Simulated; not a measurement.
# Co2Si3: single-point calculation

- system: Co2Si3 (P-3m1, 5 atoms in the cell)
- method: DFT PBE, scalar-relativistic, plane waves, PAW, spin-polarised

The structure was built on a prototype by a generator; it need not be a known phase. It belongs to a series of runs on one base structure; here: A-type sesquioxide type (P-3m1, No. 164). Figures and captions count atoms from 1; the log counts them from 0 in places.

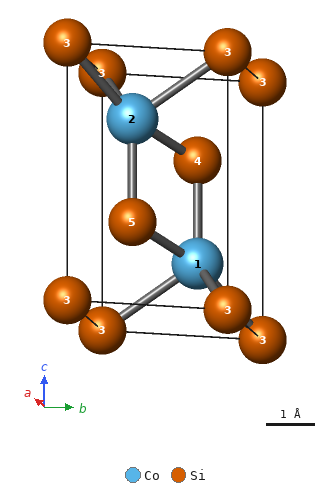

*The structure (ball-and-stick view of the cell of the calculation, seen at an oblique angle; atoms are numbered from 1 in the order of the input).*

Near neighbours in the crystal (not all of them lie inside the picture): Co has 7 Si at 2.14 to 2.46 Å; Si has 6 Co at 2.46 Å; Si has 4 Co at 2.14 to 2.21 Å.

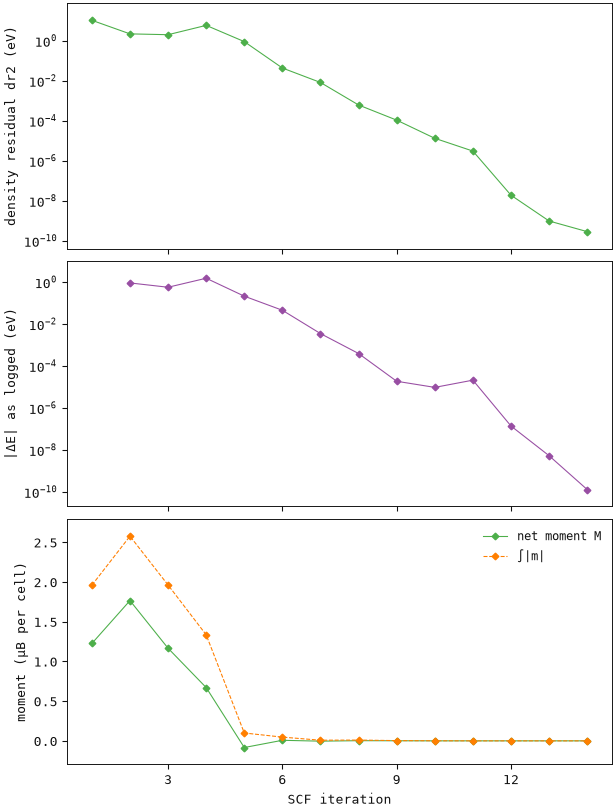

*Convergence of the self-consistent field: density residual dr2, size of the energy change and magnetic moment against the SCF iteration.*

The residual comes down, with one marked jump up, by a factor of about 3, at step 4. The net moment goes from 1.2 to 0.0 μB per cell, with excursions between −0.1 and 1.8 on the way, and ∫|m| falls to zero.

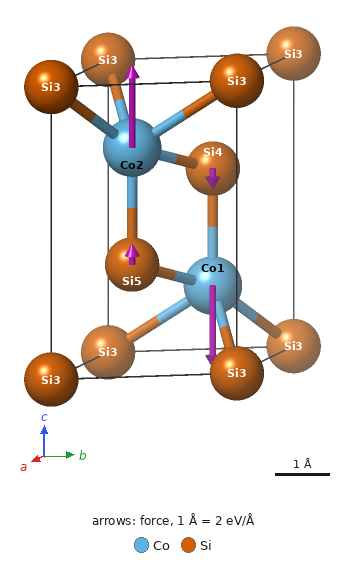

*Forces on the atoms as pink arrows (ball-and-stick view of the cell of the calculation, seen slightly off an axis; atoms are numbered from 1 in the order of the input).*

The largest act on Co1, Co2 (3.14 eV/Å). The geometry is not a stationary point of this energy.

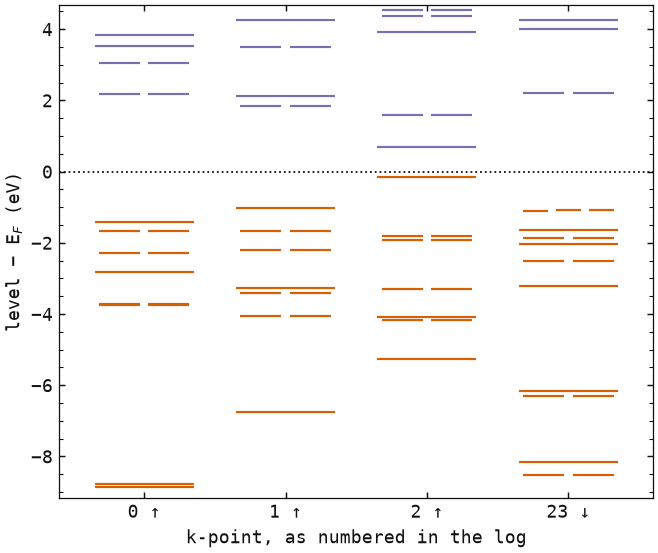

*Kohn–Sham levels near the Fermi level (dotted) at the few k-points that the log prints; levels within 0.02 eV of each other stand side by side.*

The system is metallic on the full mesh.

The input that produced these results follows, with the program's output.

### Input
```yaml
crystal:
  lattice:
    - [3.5572381532, 0.0, 0.0]
    - [-1.7786190766, 3.080658608, 0.0]
    - [0.0, 0.0, 5.5344847409]
  atoms:
    - { symbol: Co, position: [0.3333333333, 0.6666666667, 0.245], spin: 3.0 }
    - { symbol: Co, position: [0.6666666667, 0.3333333333, 0.755], spin: 3.0 }
    - { symbol: Si, position: [0.0, 0.0, 0.0] }
    - { symbol: Si, position: [0.3333333333, 0.6666666667, 0.645] }
    - { symbol: Si, position: [0.6666666667, 0.3333333333, 0.355] }
basis:
  ecutwfc: 420
kpoints:
  mp_grid: { grid: [6, 6, 4] }
hamiltonian:
  xc: pbe
scf:
  occupations: { method: gaussian, width: 0.1 }
  lower_state_search: "off"
output:
  forces: true
  stress: true
  eigenvalues: true
  populations: true
magnetization:
  spin_polarized: true
```

Launched with:
```bash
dft run input.yaml --threads 1 --pin off --max-ram 2560MiB --backend cpu --events-out ev --progress --plain --runs-dir out
```

### What the program printed
```
Engine: dft, x86_64-unknown-linux-gnu
Pseudopotentials: kind: paw
Pseudopotential: Co, paw, valence charge 17, recommended cutoff 420 eV (normal), Co.paw
Pseudopotential: Si, paw, valence charge 4, recommended cutoff 420 eV (normal), Si.paw
Functional definition: PBE
  parameter kappa = 0.804
  parameter beta = 0.06672455060314922
  exchange = pbe_x(kappa = kappa, mu = beta*pi^2/3)
  correlation = pbe_c(beta = beta)
Crystal: 5 atoms, lattice volume = 60.650 Å³
Basis set: ecut = 420 eV, 1153 PW (Γ), exchange–correlation on 48×48×80 points (8 copies of the dense FFT grid, shifted against one another)
Bands: 32, of which v1, the nominal top of the filled ones, is band 23 counted from 1 (22 counted from 0)
Symmetry: 12 space group operations
Space group: P-3m1 (ITA 164), of the structure as read, at distance tolerance 3.9e-5 Å
Magnetic group: BNS 164.85 (UNI 1315), of the structure as read, at distance tolerance 3.9e-5 Å
k-points: 24 of 144
Non-local potential: Co, projectors of the file, l = 0: 3, l = 1: 2, l = 2: 3, l = 3: 1
Non-local potential: Si, projectors of the file, l = 0: 2, l = 1: 2, l = 2: 2
PAW form: soft (Blöchl's): semilocal exchange-correlation on the pseudo side does not see the compensation charge
PAW one-centre angular grid: Co, 590 points (default); XC on 64 Gauss nodes
PAW one-centre angular grid: Si, 110 points (default); XC on 64 Gauss nodes
Initial density: superposition of atomic densities (chi_scale 0.1, normalization cell)
Starting moments: Σ|m| = 6 μB on 2 of 5 sites
Initial wavefunctions: pseudopotential atomic-orbital guess
Functional: x = pbe(κ = 0.804, μ = 0.2195149727645171), c = pbe(β = 0.06672455060314922)
SCF iter   1: F=—  HF=-12159.066455 eV  |F-HF|=—  |Δ(HF+E_count)|=         —  Δρ=2.29e-1 (↑1.19e-1 ↓2.29e-1)  dr2=1.04e1  dr2_m=1.64e1  M=1.226 μB ∫|m|=1.960 μB  β_m=0.30  ethr=3.10e-3  ⟨swp⟩=6.1  Hψ=6509  notcnv=0
preconditioner: auto → Kerker (q_TF=auto, 2.605 Å⁻¹)  [metal: Δε(μ)=0.051 eV  Ē_g=9.077 eV  σ=0.100 eV  W_gap=0.28  n_scr=22 (ndim 8)  ℏωp=26.1 eV  f_vac=0.000  D(μ)=2.27/eV (n_scr^D=22)]
spin=Collinear: Kerker preconditioning applied to the charge; magnetization (m = ρ↑ − ρ↓) channel mixes plain (no charge-response kernel on spin).
SCF iter   2: F=—  HF=-12158.164331 eV  |F-HF|=—  |Δ(HF+E_count)|=   9.02e-1  Δρ=1.77e-1 (↑1.77e-1 ↓1.26e-1)  dr2=2.18e0  dr2_m=1.24e1  M=1.766 μB ∫|m|=2.577 μB  β_m=0.30  ethr=3.10e-3  ⟨swp⟩=2.9  Hψ=3116  notcnv=0  defer=139
Mixer restart at iter 2: flushing history
spin-set hold released at iteration 2 (the charge has settled, or the pull on large starting moments outlasts its swing): the magnetisation degrees of freedom join the quasi-Newton model from the next iteration; the mixer history was flushed
SCF iter   3: F=—  HF=-12158.726537 eV  |F-HF|=—  |Δ(HF+E_count)|=   5.62e-1  Δρ=1.47e-1 (↑1.17e-1 ↓1.47e-1)  dr2=1.98e0  dr2_m=9.56e0  M=1.166 μB ∫|m|=1.962 μB  β_m=0.65  ethr=3.10e-3  ⟨swp⟩=2.5  Hψ=2627  notcnv=0  defer=137
SCF iter   4: F=—  HF=-12160.238000 eV  |F-HF|=—  |Δ(HF+E_count)|=    1.51e0  Δρ=1.29e-1 (↑1.29e-1 ↓1.84e-2)  dr2=5.80e0  dr2_m=2.29e0  M=0.671 μB ∫|m|=1.335 μB  β_m=0.80  ethr=3.10e-3  ⟨swp⟩=3.4  Hψ=3003  notcnv=0  defer=133
SCF iter   5: F=—  HF=-12160.026517 eV  |F-HF|=—  |Δ(HF+E_count)|=   2.11e-1  Δρ=3.58e-2 (↑1.11e-2 ↓3.58e-2)  dr2=8.94e-1  dr2_m=1.29e-1  M=-0.084 μB ∫|m|=0.099 μB  β_m=0.90  ethr=3.10e-3  ⟨swp⟩=2.3  Hψ=3034  notcnv=0  defer=133
SCF iter   6: F=—  HF=-12159.981620 eV  |F-HF|=—  |Δ(HF+E_count)|=   4.49e-2  Δρ=7.63e-3 (↑7.63e-3 ↓2.83e-3)  dr2=4.28e-2  dr2_m=3.42e-3  M=0.007 μB ∫|m|=0.047 μB  β_m=0.85  ethr=1.94e-3  ⟨swp⟩=2.0  Hψ=1798  notcnv=0  defer=130
SCF iter   7: F=—  HF=-12159.978148 eV  |F-HF|=—  |Δ(HF+E_count)|=   3.47e-3  Δρ=2.60e-3 (↑2.60e-3 ↓1.97e-3)  dr2=8.10e-3  dr2_m=1.33e-4  M=-0.004 μB ∫|m|=0.008 μB  β_m=0.93  ethr=9.31e-5  ⟨swp⟩=2.4  Hψ=2647  notcnv=0  defer=130
SCF iter   8: F=—  HF=-12159.977759 eV  |F-HF|=—  |Δ(HF+E_count)|=   3.89e-4  Δρ=1.05e-3 (↑2.06e-4 ↓1.05e-3)  dr2=6.06e-4  dr2_m=1.48e-4  M=0.002 μB ∫|m|=0.010 μB  β_m=0.85  ethr=1.76e-5  ⟨swp⟩=1.2  Hψ=1560  notcnv=0  defer=128
SCF iter   9: F=—  HF=-12159.977741 eV  |F-HF|=—  |Δ(HF+E_count)|=   1.85e-5  Δρ=4.10e-4 (↑4.10e-4 ↓1.33e-4)  dr2=1.06e-4  dr2_m=1.70e-5  M=0.001 μB ∫|m|=0.003 μB  β_m=0.92  ethr=1.32e-6  ⟨swp⟩=2.1  Hψ=1844  notcnv=0  defer=128
SCF iter  10: F=—  HF=-12159.977750 eV  |F-HF|=—  |Δ(HF+E_count)|=   9.46e-6  Δρ=1.04e-4 (↑1.04e-4 ↓5.12e-5)  dr2=1.31e-5  dr2_m=5.50e-7  M=-0.000 μB ∫|m|=0.001 μB  β_m=0.95  ethr=2.31e-7  ⟨swp⟩=2.1  Hψ=1935  notcnv=0  defer=128
SCF iter  11: F=—  HF=-12159.977729 eV  |F-HF|=—  |Δ(HF+E_count)|=   2.09e-5  Δρ=4.84e-5 (↑4.84e-5 ↓3.02e-5)  dr2=3.01e-6  dr2_m=5.74e-8  M=-0.000 μB ∫|m|=0.000 μB  β_m=0.91  ethr=2.84e-8  ⟨swp⟩=1.5  Hψ=1601  notcnv=0  defer=128
iter 12 did not close the SCF: its close was put off for a magnetic moment that had not settled (scf_convergence_deferred on its scf_iter line)
SCF iter  12: F=-12159.977729 eV  HF=-12159.977729 eV  |F-HF|=6.51e-10  |Δ(HF+E_count)|=   1.36e-7  Δρ=4.02e-6 (↑2.72e-6 ↓4.02e-6)  dr2=1.87e-8  dr2_m=3.58e-9  M=0.000 μB ∫|m|=0.000 μB  β_m=0.96  ethr=2.17e-10  ⟨swp⟩=8.9  Hψ=6997  notcnv=0
iter 13 did not close the SCF: its close was put off for a magnetic moment that had not settled (scf_convergence_deferred on its scf_iter line)
SCF iter  13: F=-12159.977729 eV  HF=-12159.977729 eV  |F-HF|=3.17e-10  |Δ(HF+E_count)|=   5.21e-9  Δρ=1.13e-6 (↑1.13e-6 ↓6.80e-7)  dr2=9.61e-10  dr2_m=3.42e-10  M=-0.000 μB ∫|m|=0.000 μB  β_m=0.98  ethr=4.07e-11  ⟨swp⟩=2.0  Hψ=4217  notcnv=0
SCF iter  14: F=-12159.977729 eV  HF=-12159.977729 eV  |F-HF|=2.47e-10  |Δ(HF+E_count)|=  1.27e-10  Δρ=4.27e-7 (↑4.27e-7 ↓3.30e-7)  dr2=2.83e-10  dr2_m=1.71e-12  M=-0.000 μB ∫|m|=0.000 μB  ethr=2.09e-12  ⟨swp⟩=1.0  Hψ=3796  notcnv=0
WARN: the starting moments were not kept: the SCF closed with an absolute magnetisation of 1.8e-6 μB, where they sum to 6 μB in size (2 sites). That is at most 0.1 of that sum. Measured as dr2_m measures the in/out step, that magnetisation stands 1.4e-12 eV from none, at or under the dr2_threshold of 1.0e-7 eV: it is no larger than a step whose dr2_m would equal this threshold. The system may hold no moment; this SCF shows only that its start led to no more than that. To try another start: raise the starting moments (crystal.atoms[].spin, magnetization.per_species, magnetization.initial_magnetization, or on a non-collinear deck that types none of these the spinor_matrix: blocks that start its atoms; where the total moment is fixed, keep their sum and leave initial_magnetization as it is; typed ones take the place of any that the run laid by itself, positive ones on a crystal's lanthanoids without a Hubbard term where scf.initial_density.shell_occupations: [] is typed) or, if the notice of its spin-set hold's release reads "site moments contracting" or "site moments show no strong build", lengthen the hold (scf.mixing.spin_hold: { on: { confirm: 4 } }). Each may lead to a state that holds a moment. A second SCF, from the converged charge density, with the starting moments and any scf.initial_density.shell_occupations laid on it anew, would have followed, and was not run: the deck does not ask for one (magnetization.retry_lost_moments is false, the default). To let it run, set magnetization.retry_lost_moments: true and run the deck again, where that key's refused combinations let it; where memory then withholds it, that run's warning says so.
SCF 1 converged in 14 iterations: F = -12159.977729 eV  dr2 = 2.83e-10
  greatest PAW one-centre occupation: 1.000 electrons in one spin orbital (limit 2), on the Co atom at site 1 (counted from 0), in its partial waves of l = 1
SCF converged after 14 iterations
Magnetization: -0.0000 μB (23.0000 up, 23.0000 down)
Absolute magnetization: 0.0000 μB (∫|ρ↑−ρ↓|, with the PAW one-centre terms)
Spin contamination: 0.0000 ħ² per cell (⟨S²⟩ above its minimum at these occupations)
Per-site moments (μB) at R_I (Å): [(-4.7537480559073577e-7, 0.8836179822620605), (-4.753748056092985e-7, 0.8836179822620605), (9.637524416889553e-9, 1.0151672884712057), (1.4528527523735842e-7, 0.8836179822620605), (1.4528527508370516e-7, 0.8836179822620605)]
Free energy (F): -12159.977729 eV
Harris-Foulkes:  -12159.977729 eV  (|F-HF|=2.47e-10)
Internal energy: -12159.971497 eV  (E = F + TS)
E sigma→0 (E₀):  -12159.974613 eV
Entropy (-TS):   -0.006233 eV (-1.247 meV/atom)
Fermi energy:    14.172984 eV
--- Per-component energies (eV) ---
  E_band       = -545.346321
  E_kinetic    = 1061.260263
  E_local      = -7751.545035  (includes V_loc(G=0)·N_el)
  E_nonlocal   = 989.428641
  E_hartree    = 3361.880526
  E_xc         = -493.423370
  E_vxc        = -563.956723  (∫ρ·V_xc dr)
  E_paw        = -4578.184596  (= ΣΔE_a)
  E_vpaw       = -1004.292809  (= ΣTr[D̂ρ^β])
  E_aug_tail   = 0.000127  (compensation charges beyond the density's cutoff)
  E_ewald      = -4749.388053
  E_smearing   = -0.006233  (= −TS)
  E_closure    = 0.000000  (closes the sum)
  Σ components = -12159.977729   (vs F -12159.977729, Δ=0.00e0)
--- Forces (eV/Å), atoms counted from 1 ---
  atom   1  Co    -0.00000000    -0.00000000    -3.13776224
  atom   2  Co     0.00000000     0.00000000     3.13776224
  atom   3  Si    -0.00000000    -0.00000000     0.00000000
  atom   4  Si    -0.00000000    -0.00000000    -0.80468213
  atom   5  Si     0.00000000     0.00000000     0.80468213
  max |Σ_I F_I| component: 1.11e-16 eV/Å
--- Stress (GPa, compression-positive) ---
       23.235635       0.000000       0.000000
        0.000000      23.235635      -0.000000
        0.000000       0.000000       8.200640
  P = ⅓ Tr σ = 18.2240 GPa (182.240 kbar)
--- Band table (eV; the first three rows and the last of 48) ---
  k-point 0 ↑: bands = ["-80.6601", "-80.6597", "-44.0294", "-44.0294", "-44.0278", "-44.0278", "-43.9659", "-43.9577", "0.8920", "5.3271", "5.4080", "10.4269", "10.4269", "10.4544", "10.4544", "11.3438", "11.8930", "11.8930", "12.5126", "12.5126", "12.7491", "16.3525", "16.3525", "17.2374", "17.2374", "17.6917", "18.0114", "19.9278", "20.1107", "20.1107", "20.9262", "21.5221"]
  k-point 1 ↑: bands = ["-80.6601", "-80.6598", "-44.0291", "-44.0291", "-44.0280", "-44.0280", "-43.9647", "-43.9589", "1.1855", "3.5228", "7.4324", "10.1228", "10.1228", "10.7615", "10.7615", "10.9142", "11.9851", "11.9851", "12.5133", "12.5133", "13.1636", "16.0160", "16.0160", "16.2880", "17.6879", "17.6879", "18.4255", "19.1879", "19.7882", "19.7882", "20.0901", "20.0901"]
  k-point 2 ↑: bands = ["-80.6601", "-80.6599", "-44.0287", "-44.0287", "-44.0285", "-44.0285", "-43.9621", "-43.9616", "1.8861", "2.2878", "8.9075", "10.0011", "10.0011", "10.0843", "10.8628", "10.8628", "12.2522", "12.2522", "12.3601", "12.3601", "14.0142", "14.8516", "15.7751", "15.7751", "18.0883", "18.5370", "18.5370", "18.7068", "18.7068", "19.2512", "19.6783", "19.6783"]
  k-point 23 ↓: bands = ["-80.6599", "-80.6599", "-44.0319", "-44.0319", "-44.0317", "-44.0312", "-43.9611", "-43.9611", "5.6423", "5.6423", "6.0267", "7.8718", "7.8718", "8.0229", "10.9606", "11.6686", "11.6686", "12.1370", "12.2976", "12.2976", "12.5460", "13.0794", "13.0850", "13.0850", "16.3723", "16.3723", "18.1697", "18.4448", "19.6229", "19.6229", "23.2837", "23.2837"]
--- Löwdin populations: 5 sites ---
  site symbol       q [e]    m [muB]
     0     Co     16.7619    -0.0000
     1     Co     16.7619    -0.0000
     2     Si      4.1820     0.0000
     3     Si      3.8838     0.0000
     4     Si      3.8838     0.0000
  spilling = 0.011451 (of n_electrons = 46.000000)
```

### File populations.tsv
```
# site	symbol	l	j	q_up	q_dn
# orbitals = lowdin
# n_electrons = 46.000000
# spilling = 0.011451
0	Co	0_3S	-	0.979986	0.979986
0	Co	0_4S	-	0.301504	0.301504
0	Co	1_3P	-	2.993149	2.993149
0	Co	2_3D	-	4.106304	4.106305
1	Co	0_3S	-	0.979986	0.979986
1	Co	0_4S	-	0.301504	0.301504
1	Co	1_3P	-	2.993149	2.993149
1	Co	2_3D	-	4.106304	4.106305
2	Si	0_3S	-	0.685755	0.685755
2	Si	1_3P	-	1.405233	1.405233
3	Si	0_3S	-	0.619543	0.619543
3	Si	1_3P	-	1.322338	1.322337
4	Si	0_3S	-	0.619543	0.619543
4	Si	1_3P	-	1.322338	1.322337
```

### Results in brief

| quantity | value |
| --- | --- |
| outcome | converged |
| space group (tolerance 0.01 Å) | P-3m1 (164) |
| electrons treated | 46 |
| free energy | −12159.9777 eV |
| Fermi energy | 14.173 eV |
| gap on the k-point mesh | none (metallic) |
| net moment of the cell | 0.00 μB |
| integrated absolute moment | 0.00 μB |
| pressure | 18.22 GPa |
| largest force (length of the vector) | 3.138 eV/Å |
| hardware | 1 thread of Intel Xeon (Granite Rapids), 192 GiB of memory available, shared host |
| wall time | 4.4 s |
| peak memory | 0.41 GiB |

### Notes

The program warns: starting moments were lost or changed.
